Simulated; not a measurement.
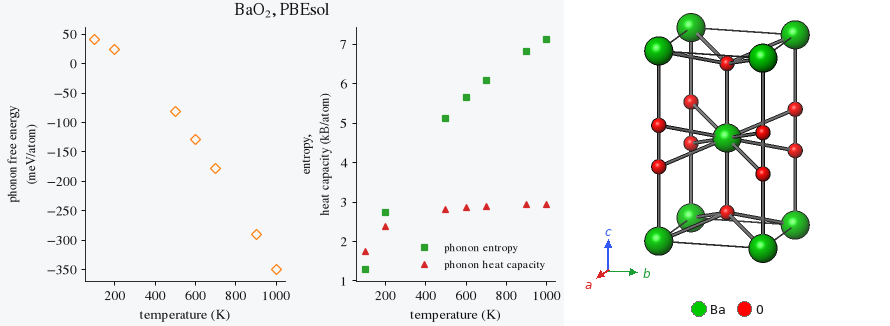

The plot gives the computed phonon free energy, phonon entropy and phonon heat capacity against temperature for BaO₂, space group I4/mmm (No. 139) (cell built by us, not taken from a database). The conventional cell is drawn beside the plot.

Cell as given: a = 4.304 Å, b = 4.304 Å, c = 4.304 Å, α = 128.00°, β = 128.00°, γ = 76.62°; 3 atoms.

How it was computed, with an electronic-structure code: plane-wave density functional theory, PAW datasets, Gaussian smearing 0.05 eV: harmonic lattice thermodynamics at fixed volume from displacements in the supercell given; kB is Boltzmann's constant. Level: PBEsol, no spin polarisation.

- PAW set: soft_2
- wave cutoff: 420 eV
- symmetry use: detected
- k mesh of unit cell: 8×8×8
- supercell: (2, 2, 2)

The points at temperature 300 K, 400 K and 800 K are left out of the plot. What values does the calculation give there?

```json
{"temperature (K)": "300", "phonon free energy (meV/atom)": "-5", "phonon entropy (kB/atom)": "3.745", "phonon heat capacity (kB/atom)": "2.601"}
{"temperature (K)": "400", "phonon free energy (meV/atom)": "-40", "phonon entropy (kB/atom)": "4.512", "phonon heat capacity (kB/atom)": "2.727"}
{"temperature (K)": "800", "phonon free energy (meV/atom)": "-233", "phonon entropy (kB/atom)": "6.475", "phonon heat capacity (kB/atom)": "2.912"}
```

The PBEsol phonon run behind this took 91 s of wall time on 4 threads of Arm Neoverse V2, with a peak memory of 1.8 GiB. Launch command: `dft run input.yaml --threads 4 --pin off --max-ram 8192MiB --backend cpu --events-out ev --progress --plain --runs-dir out`. The host was shared with other jobs. The program was a development build.
